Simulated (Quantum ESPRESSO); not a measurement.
## Projected density-of-states run of CuO (part 1 of 3)

The run: projected density-of-states run of CuO (Pm-3m, 4 atoms in the cell). Method and program: Kohn-Sham DFT of a periodic cell, LDA, DFT+U, GBRV 1.5 LDA, spin-polarised (Quantum ESPRESSO 7.5).

The structure was built on a prototype by a generator; it need not be a known phase.

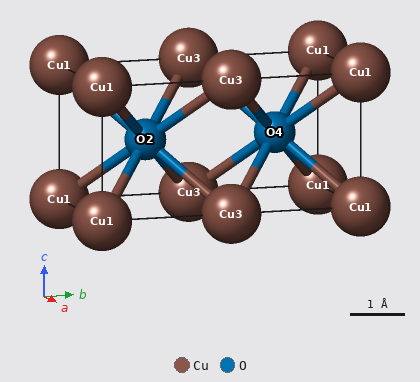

**Figure 1.** The structure (ball-and-stick view of the cell of the calculation, seen slightly off an axis; atoms are numbered from 1 in the order of the input).

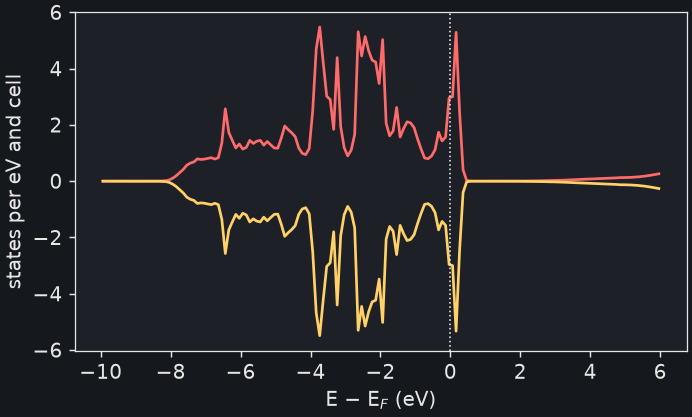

**Figure 2.** Density of states from the levels on the mesh of the run, whose fine structure reflects that mesh, with energies from the Fermi level of the run (spin down drawn downwards). At the top of the window the curve may fall because the computed bands end.

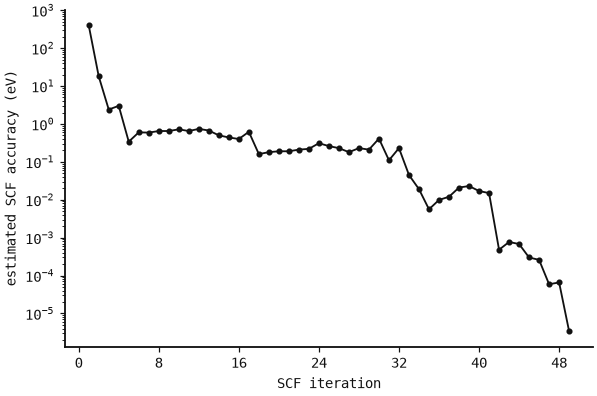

**Figure 3.** Convergence of the self-consistent field: estimated SCF accuracy against the iteration. The field takes 49 iterations in all.

The input that produced these results follows, with the program's output.

### The input
```
&CONTROL
  calculation = 'scf'
  prefix = 'pwscf'
  outdir = './tmp'
  pseudo_dir = './pseudo'
  tprnfor = .true.
  disk_io = 'low'
/
&SYSTEM
  ibrav = 0
  nat = 4
  ntyp = 4
  ecutwfc = 45
  ecutrho = 360
  nbnd = 37
  occupations = 'smearing'
  smearing = 'gaussian'
  degauss = 0.00367493
  nspin = 2
  starting_magnetization(1) = 0.0526
  starting_magnetization(2) = 0
  starting_magnetization(3) = -0.0526
  starting_magnetization(4) = -0
  nosym = .true.
/
&ELECTRONS
  conv_thr = 1d-06
  electron_maxstep = 100
  mixing_beta = 0.3
  mixing_ndim = 12
  startingpot = 'file'
  mixing_fixed_ns = 5
/
ATOMIC_SPECIES
Cu1   63.5460 cu_lda_v1.2.uspp.F.UPF
O1    15.9990 o_lda_v1.2.uspp.F.UPF
Cu2   63.5460 cu_lda_v1.2.uspp.F.UPF
O2    15.9990 o_lda_v1.2.uspp.F.UPF
CELL_PARAMETERS angstrom
   2.5525506100    0.0000000000    0.0000000000
   0.0000000000    5.1051012200    0.0000000000
   0.0000000000    0.0000000000    2.5525506100
ATOMIC_POSITIONS crystal
Cu1    0.0000000000    0.0000000000    0.0000000000
O1     0.5000000000    0.2500000000    0.5000000000
Cu2    0.0000000000    0.5000000000    0.0000000000
O2     0.5000000000    0.7500000000    0.5000000000
K_POINTS automatic
3 2 3 0 0 0
HUBBARD {ortho-atomic}
U Cu1-3d 4.0
U Cu2-3d 4.0
```

### File nscf.in
```
&CONTROL
  calculation = 'nscf'
  prefix = 'pwscf'
  outdir = './tmp'
  pseudo_dir = './pseudo'
  disk_io = 'low'
/
&SYSTEM
  ibrav = 0
  nat = 4
  ntyp = 4
  ecutwfc = 45
  ecutrho = 360
  nbnd = 37
  occupations = 'tetrahedra_opt'
  nspin = 2
  starting_magnetization(1) = 0.0526
  starting_magnetization(2) = 0
  starting_magnetization(3) = -0.0526
  starting_magnetization(4) = -0
  nosym = .true.
/
&ELECTRONS
  conv_thr = 1d-08
  electron_maxstep = 100
  mixing_beta = 0.3
  mixing_ndim = 12
  startingpot = 'file'
  mixing_fixed_ns = 5
/
ATOMIC_SPECIES
Cu1   63.5460 cu_lda_v1.2.uspp.F.UPF
O1    15.9990 o_lda_v1.2.uspp.F.UPF
Cu2   63.5460 cu_lda_v1.2.uspp.F.UPF
O2    15.9990 o_lda_v1.2.uspp.F.UPF
CELL_PARAMETERS angstrom
   2.5525506100    0.0000000000    0.0000000000
   0.0000000000    5.1051012200    0.0000000000
   0.0000000000    0.0000000000    2.5525506100
ATOMIC_POSITIONS crystal
Cu1    0.0000000000    0.0000000000    0.0000000000
O1     0.5000000000    0.2500000000    0.5000000000
Cu2    0.0000000000    0.5000000000    0.0000000000
O2     0.5000000000    0.7500000000    0.5000000000
K_POINTS automatic
5 3 5 0 0 0
HUBBARD {ortho-atomic}
U Cu1-3d 4.0
U Cu2-3d 4.0
```

### File projwfc.in
```
&PROJWFC
  prefix = 'pwscf'
  outdir = './tmp'
  filpdos = 'p'
  Emin = -1
  Emax = 24
  DeltaE = 0.05
/
```

### File start.in
```
&CONTROL
  calculation = 'scf'
  prefix = 'pwscf'
  outdir = './tmp'
  pseudo_dir = './pseudo'
  disk_io = 'nowf'
/
&SYSTEM
  ibrav = 0
  nat = 4
  ntyp = 4
  ecutwfc = 45
  ecutrho = 360
  nbnd = 37
  occupations = 'smearing'
  smearing = 'gaussian'
  degauss = 0.00367493
  nspin = 2
  starting_magnetization(1) = 0.0526
  starting_magnetization(2) = 0
  starting_magnetization(3) = -0.0526
  starting_magnetization(4) = -0
  nosym = .true.
/
&ELECTRONS
  conv_thr = 1d-06
  electron_maxstep = 1
  mixing_beta = 0.3
  mixing_ndim = 12
  scf_must_converge = .false.
/
ATOMIC_SPECIES
Cu1   63.5460 cu_lda_v1.2.uspp.F.UPF
O1    15.9990 o_lda_v1.2.uspp.F.UPF
Cu2   63.5460 cu_lda_v1.2.uspp.F.UPF
O2    15.9990 o_lda_v1.2.uspp.F.UPF
CELL_PARAMETERS angstrom
   2.5525506100    0.0000000000    0.0000000000
   0.0000000000    5.1051012200    0.0000000000
   0.0000000000    0.0000000000    2.5525506100
ATOMIC_POSITIONS crystal
Cu1    0.0000000000    0.0000000000    0.0000000000
O1     0.5000000000    0.2500000000    0.5000000000
Cu2    0.0000000000    0.5000000000    0.0000000000
O2     0.5000000000    0.7500000000    0.5000000000
K_POINTS automatic
3 2 3 0 0 0
HUBBARD {ortho-atomic}
U Cu1-3d 4.0
U Cu2-3d 4.0
```

Launch command:
```bash
OMP_NUM_THREADS=1 pw.x -in start.in > start.out
cp occup.txt tmp/pwscf.save/occup.txt
OMP_NUM_THREADS=1 pw.x -in pw.in > pw.out
OMP_NUM_THREADS=1 pw.x -in nscf.in > nscf.out
OMP_NUM_THREADS=1 projwfc.x -in projwfc.in > projwfc.out
```

### Log
```
This program is part of the open-source Quantum ESPRESSO suite
     for quantum simulation of materials; please cite
         "P. Giannozzi et al., J. Phys.:Condens. Matter 21 395502 (2009);
         "P. Giannozzi et al., J. Phys.:Condens. Matter 29 465901 (2017);
         "P. Giannozzi et al., J. Chem. Phys. 152 154105 (2020);
          URL
     in publications or presentations arising from this work. More details at

     G-vector sticks info
     --------------------
     sticks:   dense  smooth     PW     G-vecs:    dense   smooth      PW
     Sum        1343     669    205                25947     9149    1555

     Using Slab Decomposition

     bravais-lattice index     =            0
     lattice parameter (alat)  =       4.8236  a.u.
     unit-cell volume          =     224.4655 (a.u.)^3
     number of atoms/cell      =            4
     number of atomic types    =            4
     number of electrons       =        50.00
     number of Kohn-Sham states=           37
     kinetic-energy cutoff     =      45.0000  Ry
     charge density cutoff     =     360.0000  Ry
     scf convergence threshold =      1.0E-06
     mixing beta               =       0.3000
     number of iterations used =           12  plain     mixing
     Exchange-correlation= SLA  PZ   NOGX NOGC
                           (   1   1   0   0   0   0   0)
     Hubbard projectors: ortho-atomic
     Hubbard parameters of DFT+U (Dudarev formulation) in eV:
     U(Cu1-3d) =  4.0000
     U(Cu2-3d) =  4.0000

     Internal variables: lda_plus_u =T, lda_plus_u_kind = 0

     Internal variables: orbital_resolved =F, hub_pot_fix =F, apply_U = F

     celldm(1)=   4.823622  celldm(2)=   0.000000  celldm(3)=   0.000000
     celldm(4)=   0.000000  celldm(5)=   0.000000  celldm(6)=   0.000000

     crystal axes: (cart. coord. in units of alat)
               a(1) = (   1.000000   0.000000   0.000000 )
               a(2) = (   0.000000   2.000000   0.000000 )
               a(3) = (   0.000000   0.000000   1.000000 )

     reciprocal axes: (cart. coord. in units 2 pi/alat)
               b(1) = (  1.000000  0.000000  0.000000 )
               b(2) = (  0.000000  0.500000  0.000000 )
               b(3) = (  0.000000  0.000000  1.000000 )

     PseudoPot. # 1 for Cu read from file:
     cu_lda_v1.2.uspp.F.UPF
     Pseudo is Ultrasoft + core correction, Zval = 19.0
     Generated by new atomic code, or converted to UPF format
     Using radial grid of  867 points,  6 beta functions with:
                l(1) =   0
                l(2) =   0
                l(3) =   1
                l(4) =   1
                l(5) =   2
                l(6) =   2
     Q(r) pseudized with  8 coefficients,  rinner =    1.150   1.150   1.150
                                                       1.150   1.150

     PseudoPot. # 2 for O  read from file:
     o_lda_v1.2.uspp.F.UPF
     Pseudo is Ultrasoft + core correction, Zval =  6.0
     Generated by new atomic code, or converted to UPF format
     Using radial grid of  737 points,  5 beta functions with:
                l(1) =   0
                l(2) =   0
                l(3) =   1
                l(4) =   1
                l(5) =   2
     Q(r) pseudized with  8 coefficients,  rinner =    0.900   0.900   0.900
                                                       0.900   0.900

     PseudoPot. # 3 for Cu read from file:
     cu_lda_v1.2.uspp.F.UPF
     Pseudo is Ultrasoft + core correction, Zval = 19.0
     Generated by new atomic code, or converted to UPF format
     Using radial grid of  867 points,  6 beta functions with:
                l(1) =   0
                l(2) =   0
                l(3) =   1
                l(4) =   1
                l(5) =   2
                l(6) =   2
     Q(r) pseudized with  8 coefficients,  rinner =    1.150   1.150   1.150
                                                       1.150   1.150

     PseudoPot. # 4 for O  read from file:
     o_lda_v1.2.uspp.F.UPF
     Pseudo is Ultrasoft + core correction, Zval =  6.0
     Generated by new atomic code, or converted to UPF format
     Using radial grid of  737 points,  5 beta functions with:
                l(1) =   0
                l(2) =   0
                l(3) =   1
                l(4) =   1
                l(5) =   2
     Q(r) pseudized with  8 coefficients,  rinner =    0.900   0.900   0.900
                                                       0.900   0.900

     atomic species   valence    mass     pseudopotential
     Cu1              19.00    63.54600     Cu( 1.00)
     O1                6.00    15.99900     O ( 1.00)
     Cu2              19.00    63.54600     Cu( 1.00)
     O2                6.00    15.99900     O ( 1.00)

     Starting magnetic structure
     atomic species   magnetization
     Cu1             0.053
     O1              0.000
     Cu2            -0.053
     O2             -0.000

     No symmetry found

   Cartesian axes

     site n.     atom                  positions (alat units)
         1        Cu1    tau(   1) = (   0.0000000   0.0000000   0.0000000  )
         2        O1     tau(   2) = (   0.5000000   0.5000000   0.5000000  )
         3        Cu2    tau(   3) = (   0.0000000   1.0000000   0.0000000  )
         4        O2     tau(   4) = (   0.5000000   1.5000000   0.5000000  )

     number of k points=    10  Gaussian smearing, width (Ry)=  0.0037
                       cart. coord. in units 2pi/alat
        k(    1) = (   0.0000000   0.0000000   0.0000000), wk =   0.0555556
        k(    2) = (   0.0000000   0.0000000   0.3333333), wk =   0.1111111
        k(    3) = (   0.0000000  -0.2500000   0.0000000), wk =   0.0555556
        k(    4) = (   0.0000000  -0.2500000   0.3333333), wk =   0.1111111
        k(    5) = (   0.3333333   0.0000000   0.0000000), wk =   0.1111111
        k(    6) = (   0.3333333   0.0000000   0.3333333), wk =   0.1111111
        k(    7) = (   0.3333333   0.0000000  -0.3333333), wk =   0.1111111
        k(    8) = (   0.3333333  -0.2500000   0.0000000), wk =   0.1111111
        k(    9) = (   0.3333333  -0.2500000   0.3333333), wk =   0.1111111
        k(   10) = (   0.3333333  -0.2500000  -0.3333333), wk =   0.1111111

     Dense  grid:    25947 G-vectors     FFT dimensions: (  30,  60,  30)

     Smooth grid:     9149 G-vectors     FFT dimensions: (  24,  45,  24)

     Check: negative core charge=   -0.000003
     Generating pointlists ...
     new r_m :   0.3572 (alat units)  1.7232 (a.u.) for type    1
     new r_m :   0.3572 (alat units)  1.7232 (a.u.) for type    2
     new r_m :   0.3572 (alat units)  1.7232 (a.u.) for type    3
     new r_m :   0.3572 (alat units)  1.7232 (a.u.) for type    4

     The initial density is read from file :
     ./tmp/pwscf.save/charge-density

     Number of Hubbard iterations with fixed ns =  5

     STARTING HUBBARD OCCUPATIONS:

     =================== HUBBARD OCCUPATIONS ===================
     ------------------------ ATOM    1 ------------------------
     Tr[ns(  1)] (up, down, total) =   5.00000  4.00000  9.00000
     Atomic magnetic moment for atom   1 =   1.00000
     SPIN  1
     eigenvalues:
       1.000  1.000  1.000  1.000  1.000
     eigenvectors (columns):
       1.000  0.000  0.000  0.000  0.000
       0.000  1.000  0.000  0.000  0.000
       0.000  0.000  1.000  0.000  0.000
       0.000  0.000  0.000  1.000  0.000
       0.000  0.000  0.000  0.000  1.000
     occupation matrix ns (before diag.):
       1.000  0.000  0.000  0.000  0.000
       0.000  1.000  0.000  0.000  0.000
       0.000  0.000  1.000  0.000  0.000
       0.000  0.000  0.000  1.000  0.000
       0.000  0.000  0.000  0.000  1.000
     SPIN  2
     eigenvalues:
       0.000  1.000  1.000  1.000  1.000
     eigenvectors (columns):
       0.000  0.000  0.000  0.000  1.000
       0.000  1.000  0.000  0.000  0.000
       0.000  0.000  1.000  0.000  0.000
       0.000  0.000  0.000  1.000  0.000
       1.000  0.000  0.000  0.000  0.000
     occupation matrix ns (before diag.):
       1.000  0.000  0.000  0.000  0.000
       0.000  1.000  0.000  0.000  0.000
       0.000  0.000  1.000  0.000  0.000
       0.000  0.000  0.000  1.000  0.000
       0.000  0.000  0.000  0.000  0.000
     ------------------------ ATOM    3 ------------------------
     Tr[ns(  3)] (up, down, total) =   4.00000  5.00000  9.00000
     Atomic magnetic moment for atom   3 =  -1.00000
     SPIN  1
     eigenvalues:
       0.000  1.000  1.000  1.000  1.000
     eigenvectors (columns):
       0.000  0.000  0.000  0.000  1.000
       0.000  1.000  0.000  0.000  0.000
       0.000  0.000  1.000  0.000  0.000
       0.000  0.000  0.000  1.000  0.000
       1.000  0.000  0.000  0.000  0.000
     occupation matrix ns (before diag.):
       1.000  0.000  0.000  0.000  0.000
       0.000  1.000  0.000  0.000  0.000
       0.000  0.000  1.000  0.000  0.000
       0.000  0.000  0.000  1.000  0.000
       0.000  0.000  0.000  0.000  0.000
     SPIN  2
     eigenvalues:
       1.000  1.000  1.000  1.000  1.000
     eigenvectors (columns):
       1.000  0.000  0.000  0.000  0.000
       0.000  1.000  0.000  0.000  0.000
       0.000  0.000  1.000  0.000  0.000
       0.000  0.000  0.000  1.000  0.000
       0.000  0.000  0.000  0.000  1.000
     occupation matrix ns (before diag.):
       1.000  0.000  0.000  0.000  0.000
       0.000  1.000  0.000  0.000  0.000
       0.000  0.000  1.000  0.000  0.000
       0.000  0.000  0.000  1.000  0.000
       0.000  0.000  0.000  0.000  1.000

     Number of occupied Hubbard levels =   18.0000

     Atomic wfc used for Hubbard projectors are orthogonalized

     Starting wfcs are   34 randomized atomic wfcs +    3 random wfcs

     Self-consistent Calculation

     iteration #  1     ecut=    45.00 Ry     beta= 0.30
     Davidson diagonalization with overlap
     ethr =  1.00E-05,  avg # of iterations = 14.6

     =================== HUBBARD OCCUPATIONS ===================
     ------------------------ ATOM    1 ------------------------
     Tr[ns(  1)] (up, down, total) =   4.94612  4.95088  9.89700
     Atomic magnetic moment for atom   1 =  -0.00476
     SPIN  1
     eigenvalues:
       0.989  0.989  0.989  0.990  0.990
     eigenvectors (columns):
      -0.001 -0.000 -0.001  0.863 -0.505
       1.000 -0.009  0.001  0.001 -0.000
       0.000 -0.093 -0.996 -0.001 -0.001
       0.000  0.000  0.001 -0.505 -0.863
       0.009  0.996 -0.093 -0.000 -0.000
     occupation matrix ns (before diag.):
       0.990  0.000 -0.000  0.000 -0.000
       0.000  0.989 -0.000 -0.000 -0.000
      -0.000 -0.000  0.989  0.000  0.000
       0.000 -0.000  0.000  0.990  0.000
      -0.000 -0.000  0.000  0.000  0.989
     SPIN  2
     eigenvalues:
       0.988  0.990  0.990  0.991  0.991
     eigenvectors (columns):
       0.000  0.000  0.000 -0.864  0.503
       0.000  1.000 -0.012 -0.000 -0.000
       0.000 -0.012 -1.000 -0.001 -0.001
       0.000  0.000 -0.001  0.503  0.864
       1.000 -0.000  0.000 -0.000 -0.000
     occupation matrix ns (before diag.):
       0.991 -0.000  0.000  0.000 -0.000
      -0.000  0.990  0.000 -0.000 -0.000
       0.000  0.000  0.990 -0.000 -0.000
       0.000 -0.000 -0.000  0.991 -0.000
      -0.000 -0.000 -0.000 -0.000  0.988
     ------------------------ ATOM    3 ------------------------
     Tr[ns(  3)] (up, down, total) =   4.95051  4.94575  9.89626
     Atomic magnetic moment for atom   3 =   0.00477
     SPIN  1
     eigenvalues:
       0.988  0.990  0.990  0.991  0.991
     eigenvectors (columns):
      -0.000 -0.000  0.000 -0.863 -0.506
      -0.000 -1.000 -0.007 -0.000  0.001
       0.000  0.007 -1.000 -0.000 -0.000
       0.000 -0.001 -0.000  0.506 -0.863
       1.000 -0.000  0.000 -0.000  0.000
     occupation matrix ns (before diag.):
       0.991 -0.000  0.000  0.000  0.000
      -0.000  0.990  0.000 -0.000  0.000
       0.000  0.000  0.990 -0.000 -0.000
       0.000 -0.000 -0.000  0.991 -0.000
       0.000  0.000 -0.000 -0.000  0.988
     SPIN  2
     eigenvalues:
       0.989  0.989  0.989  0.990  0.990
     eigenvectors (columns):
      -0.000 -0.000  0.000  0.870 -0.492
       1.000 -0.008  0.007  0.000  0.000
       0.002  0.749  0.663  0.000  0.000
       0.000  0.000  0.000 -0.492 -0.870
      -0.010 -0.663  0.749 -0.000  0.000
     occupation matrix ns (before diag.):
       0.990  0.000  0.000  0.000 -0.000
       0.000  0.989 -0.000 -0.000  0.000
       0.000 -0.000  0.989 -0.000  0.000
       0.000 -0.000 -0.000  0.990  0.000
      -0.000  0.000  0.000  0.000  0.989

     Number of occupied Hubbard levels =   19.7933

     RESET ns to initial values (iter <= mixing_fixed_ns)

     total energy              =    -865.93658994 Ry
     estimated scf accuracy    <      29.19105549 Ry

     total magnetization       =    -0.00 Bohr mag/cell
     absolute magnetization    =     0.09 Bohr mag/cell

     iteration #  2     ecut=    45.00 Ry     beta= 0.30
     Davidson diagonalization with overlap
     ethr =  1.00E-02,  avg # of iterations =  2.2

     RESET ns to initial values (iter <= mixing_fixed_ns)

     total energy              =    -870.89046380 Ry
     estimated scf accuracy    <       1.32281748 Ry

     total magnetization       =     0.00 Bohr mag/cell
     absolute magnetization    =     1.91 Bohr mag/cell
```

Run time: the Quantum ESPRESSO run behind this (4 atoms in its input) took 2.4 min of wall time on one thread of Arm Neoverse V1. The host was shared, so the time is rough.
